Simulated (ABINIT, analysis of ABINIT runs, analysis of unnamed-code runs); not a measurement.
# Local vibrational mode of the Al-H pair in Si (PBE) (ABINIT)

Aim: the local vibrational mode of the Al-H pair in Si, to be set beside the measurement. Set-up: PBE, PseudoDojo 0.4.1 PBE, 32-site cell, PBE lattice, k: the single point 1/4 1/4 1/4. The model is a cell of 32 host atoms with Al put on another atom's site and H put in between. The frequencies come from force constants among the defect atom and its neighbours, with the masses of the isotopes named. Other potentials or another program check that the number doesn't hang on one set of files.

**The experiment.** Si-H stretch, 1H: 2201 cm⁻¹, by IR absorption (quoted in “Local vibrational modes of impurities in silicon”, 2008, M.D. McCluskey, quoting earlier work (1987)). The calculation is set beside it at the end.

Calculated with ABINIT 10.8.3; ABINIT plane-wave DFT, PBE, PseudoDojo 0.4.1 PBE potentials; relaxation of all atoms of a defect supercell.

**1. Set-up**

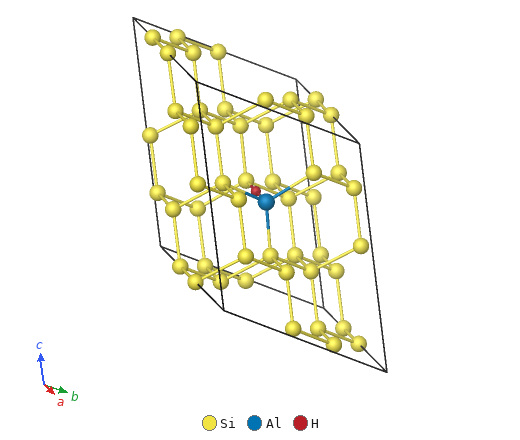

The cell as given, slightly off an axis (silicon yellow, aluminium blue, hydrogen red). Some periodic images of atoms are drawn too.

The cell holds 33 atoms: 31 Si, 1 Al and 1 H. Its edges and angles: a = 9.472 Å, b = 9.472 Å, c = 9.472 Å, α = 109.5°, β = 109.5°, γ = 109.5°. It derives from Si (space group Fd-3m). Nearest the centre at fractional (0.441, 0.500, 0.500): H33 at 0.56 Å, Al11 at 1.01 Å, Si23 at 2.07 Å, Si26 at 2.59 Å, Si27 at 2.60 Å, Si32 at 2.62 Å, Si7 at 3.43 Å, Si8 at 3.44 Å.

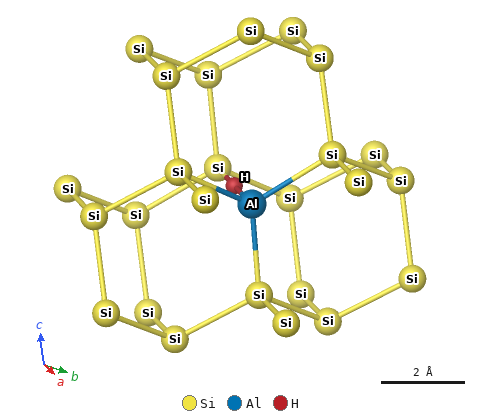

The atoms within 5 Å of the centre.

The host's primitive cell comes from a first run (ABINIT plane-wave DFT, PBE, PseudoDojo 0.4.1 PBE potentials; relaxation of cell and atoms of a defect-free cell): vectors of 3.867, 3.867 and 3.867 Å. That is 20.44 Å³ an atom, 2.1 % over the diffraction cell's volume. The supercell is built on it.

**2. Relaxation, charge 0**

Every later number rests on the structure around the defect, so the atoms are relaxed at the host's lattice first.

File run.abi:

```
# Al-H pair in Si
acell 3*1.0 Angstrom
rprim
    -5.468480328    5.468480328    5.468480328
     5.468480328   -5.468480328    5.468480328
     5.468480328    5.468480328   -5.468480328
natom 33
ntypat 3
znucl 14 13 1
typat 1 1 1 1 1 1 1 1 1 1 2 1 1 1 1 1 1 1 1 1 1 1 1 1 1 1 1 1 1 1 1 1 3
xred
     0.000110981   -0.001230823    0.501352901
    -0.001878058    0.247555894    0.248253162
     0.001085174    0.499447101    0.001792001
     0.001785178    0.749444272    0.749724584
     0.248126752    0.000148659    0.248389603
     0.247916003    0.250274909   -0.000750531
     0.248055284    0.497675390    0.748018339
     0.248617108    0.750050215    0.497914190
     0.498044680   -0.001706768   -0.000021826
     0.500214457    0.248592355    0.748056907
     0.546090651    0.497557314    0.498044911
     0.500297106    0.748104571    0.250295578
     0.750518863   -0.001062814    0.751469477
     0.751879290    0.249483168    0.499986650
     0.751433046    0.500133589    0.248852620
     0.751008996    0.748528067   -0.000709025
     0.002260637    0.000098839    0.251111996
     0.000893468    0.249145781   -0.001543212
     0.001583913    0.499343970    0.751269736
     0.000809321    0.749991073    0.502234018
     0.248821999    0.001158258   -0.000912035
     0.248938120    0.248105739    0.747581157
     0.223446689    0.499605209    0.501899755
     0.248901792    0.747725206    0.249879416
     0.501578926    0.001080790    0.749236959
     0.498498622    0.250692284    0.500781537
     0.501250372    0.499225902    0.251453341
     0.500881773    0.748385508    0.000186035
     0.748180826   -0.000337471    0.497880597
     0.752362331    0.250272054    0.250938258
     0.750800749    0.499112716    0.001570333
     0.750878545    0.752486004    0.751591044
     0.381744719    0.497470020    0.499198133
pseudos "Si.upf, Al.upf, H.upf"
ecut 32.4
kptopt 0
nkpt 1
kpt 0.25 0.25 0.25
nsym 1
chkprim 0
maxnsym 12000
nband 72
occopt 3
tsmear 0.01 eV
nstep 100
diemac 4.0
tolrff 0.02
ionmov 22
ntime 70
tolmxf 1.9e-04
paral_kgb 1
npband 4
npfft 1
np_spkpt 1
bandpp 18
wfoptalg 114
iomode 3
prtwf 0
prteig 0
prtebands 0
prtden 0
```

Command:

```sh
OMP_NUM_THREADS=1 mpirun -n 4 abinit run.abi > run.log
```

Numbers of over 12 decimals in the logs are rounded to 6 here.

Output:

```text
Symmetries : space group P1 (#  1); Bravais aP (primitive triclinic)
================================================================================
 Values of the parameters that define the memory need of the present run
     intxc =       0    ionmov =      22      iscf =       7    lmnmax =       6
     lnmax =       6     mgfft =      96  mpssoang =       3    mqgrid =    3745
     natom =      33  nloc_mem =       1    nspden =       1   nspinor =       1
    nsppol =       1      nsym =       1    n1xccc =    2501    ntypat =       3
    occopt =       3   xclevel =       2
-    mband =          72        mffmem =           1         mkmem =           1
       mpw =        9714          nfft =      884736          nkpt =           1
================================================================================
  Rough estimation (10% accuracy) of disk space for files :
_ WF disk file :     10.674 Mbytes ; DEN or POT disk file :      6.752 Mbytes.
================================================================================

--------------------------------------------------------------------------------
------------- Echo of variables that govern the present computation ------------
--------------------------------------------------------------------------------
-
- outvars: echo of selected default values
-   iomode0 =  0 , fftalg0 =312 , wfoptalg0 =  0
-
- outvars: echo of global parameters not present in the input file
-  max_nthreads =    1
-
 -outvars: echo values of preprocessed input variables --------
-          iomode           3
            acell      1.8897261259E+00  1.8897261259E+00  1.8897261259E+00 Bohr
              amu      2.80855000E+01  2.69815390E+01  1.00794000E+00
           bandpp          18
          chkprim           0
     densfor_pred           6
           diemac      4.00000000E+00
             ecut      3.24000000E+01 Hartree
-          fftalg         312
           ionmov          22
              ixc     -101130
              kpt      2.50000000E-01  2.50000000E-01  2.50000000E-01
           kptopt           0
          maxnsym    ***
            natom          33
            nband          72
            ngfft          96      96      96
             nkpt           1
-          npband           4
            nstep         100
             nsym           1
            ntime          70
           ntypat           3
              occ      2.000000  2.000000  2.000000  2.000000  2.000000  2.000000
                       2.000000  2.000000  2.000000  2.000000  2.000000  2.000000
                       2.000000  2.000000  2.000000  2.000000  2.000000  2.000000
                       2.000000  2.000000  2.000000  2.000000  2.000000  2.000000
                       2.000000  2.000000  2.000000  2.000000  2.000000  2.000000
                       2.000000  2.000000  2.000000  2.000000  2.000000  2.000000
                       2.000000  2.000000  2.000000  2.000000  2.000000  2.000000
                       2.000000  2.000000  2.000000  2.000000  2.000000  2.000000
                       2.000000  2.000000  2.000000  2.000000  2.000000  2.000000
                       2.000000  2.000000  2.000000  2.000000  2.000000  2.000000
                       2.000000  2.000000  2.000000  2.000000  0.000000  0.000000
                       0.000000  0.000000  0.000000  0.000000  0.000000  0.000000
           occopt           3
        optforces           1
           ortalg          -2
        paral_kgb           1
           prtden           0
        prtebands           0
           prteig           0
            prtwf           0
            rprim     -5.4684803280E+00  5.4684803280E+00  5.4684803280E+00
                       5.4684803280E+00 -5.4684803280E+00  5.4684803280E+00
                       5.4684803280E+00  5.4684803280E+00 -5.4684803280E+00
          spgroup           1
           tolmxf      1.90000000E-04
           tolrff      2.00000000E-02
           tsmear      3.67493222E-04 Hartree
            typat      1  1  1  1  1  1  1  1  1  1  2  1  1  1  1  1  1  1  1  1
                       1  1  1  1  1  1  1  1  1  1  1  1  3
         wfoptalg         114
           xangst      2.7343008477E+00  2.7489761053E+00 -2.7477623105E+00
                       2.7215921924E+00 -6.4571268865E-03 -1.4083119569E-02
                       2.7350819162E+00 -2.7154828718E+00  2.7273513772E+00
                       8.1884131866E+00  1.1295091433E-02  8.2293301173E-03
                       2.2503343398E-03  2.7143769810E+00 -6.2445670561E-04
                       8.7953670475E-03 -1.7003895066E-02  2.7284514659E+00
                       5.4555662109E+00  2.7254809327E+00 -1.2510051050E-02
                       5.4649110345E+00 -1.9243128390E-02  2.7383586570E+00
                      -2.7330003173E+00  2.7327616072E+00  2.7143334629E+00
                       2.7147439653E+00  5.4667249950E+00  4.1008407404E-03
                       2.4581451996E+00  2.9889523969E+00  2.9836195677E+00
                       2.7238666920E+00  1.3606196994E-02  5.4581235676E+00
                      -6.1356349280E-04  8.2194056676E+00 -1.1010391410E-02
                      -1.3176150233E-02  5.4815104698E+00  2.7417637430E+00
                      -1.3380480000E-02  2.7350717941E+00  5.4833218656E+00
[...]
xcart      5.1670797480E+00  5.1948119656E+00 -5.1925182258E+00
[...]
xred      1.1098100000E-04 -1.2308230000E-03  5.0135290100E-01
[...]
znucl       14.00000   13.00000    1.00000

================================================================================

 chkinp: Checking input parameters for consistency.

================================================================================
== DATASET  1 ==================================================================

iteration_state: {dtset: 1, }
dimensions: {natom: 33, nkpt: 1, mband: 72, nsppol: 1, nspinor: 1, nspden: 1, mpw: 9714, }
cutoff_energies: {ecut:  32.4, pawecutdg:  -1.0, }
electrons: {nelect:   1.28000000E+02, charge:   0.00000000E+00, occopt:   3.00000000E+00, tsmear:   3.67493222E-04, }
meta: {optdriver: 0, ionmov: 22, optcell: 0, iscf: 7, paral_kgb: 1, }

 Real(R)+Recip(G) space primitive vectors, cartesian coordinates (Bohr,Bohr^-1):
 R(1)=-10.3339301 10.3339301 10.3339301  G(1)=  0.0000000  0.0483843  0.0483843
 R(2)= 10.3339301-10.3339301 10.3339301  G(2)=  0.0483843  0.0000000  0.0483843
 R(3)= 10.3339301 10.3339301-10.3339301  G(3)=  0.0483843  0.0483843  0.0000000
 Unit cell volume ucvol=  4.4142462E+03 bohr^3
[...]
cartesian forces (hartree/bohr) at end:
[...]
frms,max,avg= 3.9451151E-05 1.7384750E-04  -3.319E-10  2.978E-10 -9.492E-10 h/b

 cartesian forces (eV/Angstrom) at end:
[...]
frms,max,avg= 2.0286598E-03 8.9395979E-03  -1.707E-08  1.532E-08 -4.881E-08 e/A
 length scales=  1.889726125908  1.889726125908  1.889726125908 bohr
              =  1.000000000000  1.000000000000  1.000000000000 angstroms
 Fermi (or HOMO) energy (hartree) =   0.16304   Average Vxc (hartree)=  -0.33762
 Eigenvalues (hartree) for nkpt=   1  k points:
 kpt#   1, nband= 72, wtk=  1.00000, kpt=  0.2500  0.2500  0.2500 (reduced coord)
  -0.25671   -0.25270   -0.25269   -0.24582   -0.19597   -0.18535   -0.18533   -0.18380
  -0.18379   -0.18326   -0.18325   -0.18323   -0.18315   -0.17927   -0.17924   -0.15813
  -0.09286   -0.08092   -0.08089   -0.08077   -0.07959   -0.07958   -0.07896   -0.07896
  -0.07888   -0.07109   -0.07108   -0.05958   -0.00039    0.01140    0.01140    0.01278
   0.01719    0.02274    0.02275    0.02423    0.02617    0.02661    0.02663    0.02758
   0.02760    0.03541    0.03747    0.03748    0.06843    0.07041    0.07043    0.07241
   0.07304    0.07307    0.07333    0.07598    0.07600    0.07746    0.08912    0.08913
   0.12265    0.12438    0.12439    0.12585    0.12589    0.12642    0.13978    0.13980
   0.19892    0.20553    0.20697    0.20699    0.20821    0.20945    0.20946    0.21355
      occupation numbers for kpt#   1
   2.00000    2.00000    2.00000    2.00000    2.00000    2.00000    2.00000    2.00000
   2.00000    2.00000    2.00000    2.00000    2.00000    2.00000    2.00000    2.00000
   2.00000    2.00000    2.00000    2.00000    2.00000    2.00000    2.00000    2.00000
   2.00000    2.00000    2.00000    2.00000    2.00000    2.00000    2.00000    2.00000
   2.00000    2.00000    2.00000    2.00000    2.00000    2.00000    2.00000    2.00000
   2.00000    2.00000    2.00000    2.00000    2.00000    2.00000    2.00000    2.00000
   2.00000    2.00000    2.00000    2.00000    2.00000    2.00000    2.00000    2.00000
   2.00000    2.00000    2.00000    2.00000    2.00000    2.00000    2.00000    2.00000
   0.00000    0.00000    0.00000    0.00000    0.00000    0.00000    0.00000    0.00000

iteration_state     : {dtset: 1, itime: 20, icycle: 1, }
comment             : Components of total free energy in Hartree
kinetic             :  4.92018264990725E+01
hartree             :  9.43641347517764E+00
xc                  : -4.93723840191485E+01
Ewald energy        : -1.31687336065634E+02
psp_core            :  8.52753033279228E+00
local_psp           : -3.81669104807140E+01
non_local_psp       :  1.81262102788900E+01
internal            : -1.33934649979564E+02
'-kT*entropy'       :  2.00523329917661E-15
total_energy        : -1.33934649979564E+02
total_energy_eV     : -3.64454749231420E+03
band_energy         : -3.63964977308170E+00

 rms coord change=  4.5137E-03   atom, delta coord (reduced):
[...]
26        0.002219758766     -0.015916681130     -0.001214058489
    27       -0.000682796684     -0.000140394069     -0.016314497968
    28        0.000896271235      0.003245801728     -0.000384178327
    29        0.004175629848     -0.002257786375      0.001892662522
    30       -0.006238651248     -0.002361187351     -0.002553598395
    31        0.001473095568      0.000134566360     -0.003631220849
    32        0.014391870410      0.010864871447      0.012215884190
    33       -0.010140045475      0.004519059823      0.005452664326

 Cartesian components of stress tensor (hartree/bohr^3)
  sigma(1 1)= -7.75996581E-05  sigma(3 2)= -5.04773087E-06
  sigma(2 2)= -7.68390645E-05  sigma(3 1)=  5.74886953E-06
  sigma(3 3)= -7.71971672E-05  sigma(2 1)=  5.48991995E-06

-Cartesian components of stress tensor (GPa)         [Pressure=  2.2717E+00 GPa]
- sigma(1 1)= -2.28306076E+00  sigma(3 2)= -1.48509369E-01
- sigma(2 2)= -2.26068333E+00  sigma(3 1)=  1.69137581E-01
- sigma(3 3)= -2.27121907E+00  sigma(2 1)=  1.61519021E-01

== END DATASET(S) ==============================================================
================================================================================

 -outvars: echo values of variables after computation  --------
-          iomode           3
            acell      1.8897261259E+00  1.8897261259E+00  1.8897261259E+00 Bohr
              amu      2.80855000E+01  2.69815390E+01  1.00794000E+00
           bandpp          18
          chkprim           0
     densfor_pred           6
           diemac      4.00000000E+00
             ecut      3.24000000E+01 Hartree
           etotal     -1.3393464998E+02
            fcart     -7.1662588618E-06 -2.9066959480E-05 -1.2700924294E-05
[...]
-          fftalg         312
           ionmov          22
              ixc     -101130
              kpt      2.50000000E-01  2.50000000E-01  2.50000000E-01
           kptopt           0
          maxnsym    ***
            natom          33
            nband          72
            ngfft          96      96      96
             nkpt           1
-          npband           4
            nstep         100
             nsym           1
            ntime          70
           ntypat           3
              occ      2.000000  2.000000  2.000000  2.000000  2.000000  2.000000
                       2.000000  2.000000  2.000000  2.000000  2.000000  2.000000
                       2.000000  2.000000  2.000000  2.000000  2.000000  2.000000
                       2.000000  2.000000  2.000000  2.000000  2.000000  2.000000
                       2.000000  2.000000  2.000000  2.000000  2.000000  2.000000
                       2.000000  2.000000  2.000000  2.000000  2.000000  2.000000
                       2.000000  2.000000  2.000000  2.000000  2.000000  2.000000
                       2.000000  2.000000  2.000000  2.000000  2.000000  2.000000
                       2.000000  2.000000  2.000000  2.000000  2.000000  2.000000
                       2.000000  2.000000  2.000000  2.000000  2.000000  2.000000
                       2.000000  2.000000  2.000000  2.000000  0.000000  0.000000
                       0.000000  0.000000  0.000000  0.000000  0.000000  0.000000
           occopt           3
        optforces           1
           ortalg          -2
        paral_kgb           1
           prtden           0
        prtebands           0
           prteig           0
            prtwf           0
            rprim     -5.4684803280E+00  5.4684803280E+00  5.4684803280E+00
[...]
spgroup           1
           strten     -7.7599658067E-05 -7.6839064505E-05 -7.7197167240E-05
[...]
tolmxf      1.90000000E-04
           tolrff      2.00000000E-02
           tsmear      3.67493222E-04 Hartree
            typat      1  1  1  1  1  1  1  1  1  1  2  1  1  1  1  1  1  1  1  1
                       1  1  1  1  1  1  1  1  1  1  1  1  3
         wfoptalg         114
           xangst      2.7266368734E+00  2.7384737990E+00 -2.7340627844E+00
[...]
xcart      5.1525969356E+00  5.1749654830E+00 -5.1666298736E+00
[...]
xred      4.0331264444E-04 -6.7897391712E-04  4.9969190201E-01
[...]
5.0071838077E-01  2.3477560287E-01  4.9956747851E-01
                       5.0056757532E-01  4.9908550793E-01  2.3513884303E-01
                       5.0177804424E-01  7.5163130973E-01 -1.9814332730E-04
                       7.5235645585E-01 -2.5952573755E-03  4.9977325952E-01
                       7.4612367975E-01  2.4791086665E-01  2.4838465960E-01
                       7.5227384457E-01  4.9924728236E-01 -2.0608878491E-03
                       7.6527041541E-01  7.6335087545E-01  7.6380692819E-01
                       3.7160467353E-01  5.0198907982E-01  5.0465079733E-01
            znucl       14.00000   13.00000    1.00000

================================================================================
[key lines of the parts left out:]
pressure_GPa:   2.2717E+00
Total energy (etotal) [Ha]= -1.33934649979564E+02
```

Wall time 22 min (4 MPI ranks of Arm Neoverse V1, shared host); peak memory 2 GiB.

(Part 1 of 2 ends here.)

[Logs are printed without paths, hosts, clocks, repeated set-up lines and the standing remarks that a program may print on its own settings, such as how far it seeks lower states.]

[Hosts, paths, dates, database ids (printed as entryN), source tags and the programs' standing remarks are cut or masked in the printed files.]

[For some hosts the program warned that the k-mesh of the response run may be too coarse for force constants and the static dielectric constant; such warnings are not shown here.]
